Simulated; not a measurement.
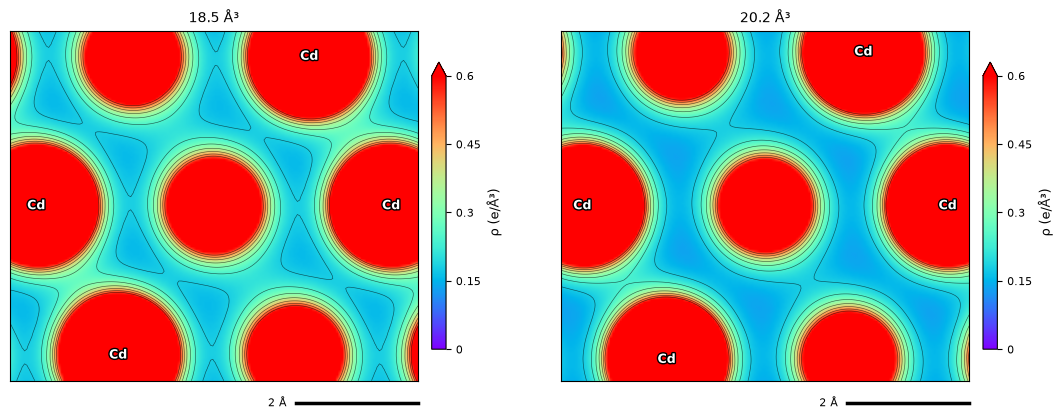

Cd. The valence electron density of cells scaled evenly to different volumes (given per atom above each panel), on the (11̄0) plane of each (indices in the axes of the cell below), at one length scale and on one colour scale.

A generated structure, not necessarily the stable one.

The calculation used DFT, PBEsol, plane waves (420 eV) with PAW, scalar-relativistic.

The largest cell:

```
CELL_PARAMETERS angstrom
-2.05222 1.72964 1.41969
1.72964 -2.05222 1.41969
3.99093 3.99093 -2.01049
ATOMIC_POSITIONS crystal
Cd 0.93497 0.06503 0.00000
Cd 0.81503 0.18497 0.50000
```

| volume (Å³/atom) | Cd–Cd contact in the plane (Å) | ρ at its midpoint (e/Å³) | pressure (GPa) | 
| --- | --- | --- | --- |
| 18.52 | 2.794 | 0.273 | 11.0 | 
| 19.36 | 2.835 | ? | ? | 
| 20.20 | 2.876 | 0.238 | 2.7 | 

Estimate the missing row, and compare with the calculation.

Answer. Over the known rows ln ρ falls by 1.67 per Å of Cd–Cd distance (the line through the two), which gives 0.255 e/Å³ at 2.835 Å; the calculation gives 0.255 e/Å³. For the pressure, a straight line in volume between the neighbouring rows gives 6.8 GPa; the calculation gives 6.3, lower because pressure rises ever faster on compression.

Cost: 3 timed runs behind this (PBEsol equation of state; inputs of 2 atoms) took 8.2 to 8.8 s of wall time each, on 2 threads (processor not recorded). The program was a development build.
